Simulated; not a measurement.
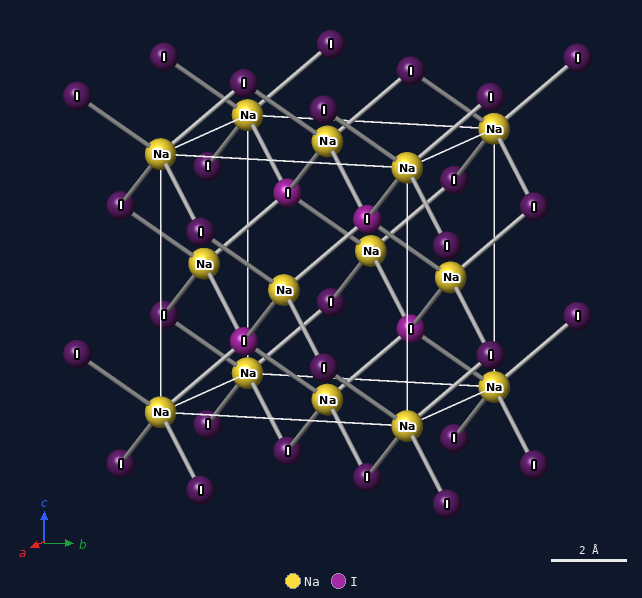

Ball-and-stick model, viewed slightly off an axis. The box is the conventional unit cell; atoms on or close to its faces, edges and corners are drawn wherever they repeat. Atoms just outside the outline that bond to atoms inside are added, in fainter colours.

NaI, zinc blende (sphalerite type), space group F-43m (No. 216), a = 7.012 Å, b = 7.012 Å, c = 7.012 Å, α = 90.00°, β = 90.00°, γ = 90.00°. It goes back to a structure type filled with these elements by a generator (whether the compound takes this form wasn't checked). The cell was then strained or its atoms displaced on purpose. An electronic-structure calculation with the program was run on it.

This one geometry was computed with an electronic-structure code (DFT, plane waves, PAW) at three levels of theory: r2SCAN, PBE and HSE06. It was relaxed with r2SCAN and then strained.

**How does the band gap change with the level of theory?**

PBE: a gap of 3.88 eV, direct; r2SCAN: a gap of 4.47 eV, direct; HSE06: a gap of 4.87 eV, direct.

**Collect the results in a table.**

| level | cutoff (eV) | k-mesh of the run's cell | gap (eV) | pressure (GPa) |
| --- | --- | --- | --- | --- |
| r2SCAN | 500 | 6×6×6 | 4.47 | 0.4 |
| PBE | 420 | 6×6×6 | 3.88 | 0.8 |
| HSE06 | 420 | 4×4×4 | 4.87 | 0.6 |

Gaps are taken on the k-mesh or band path of each run.

Wall-clock times with 2 atoms in the input: PBE single point, 0.95 s; r2SCAN single point, 2 s; HSE06 single point, 15 s. They ran on 4 threads (processor not recorded). Launch command: `dft run input.yaml --threads 4 --pin off --max-ram 3686MiB --backend cpu --events-out ev --progress --plain --runs-dir out`. The times give a sense of scale, and aren't a controlled comparison. The program was a development build.
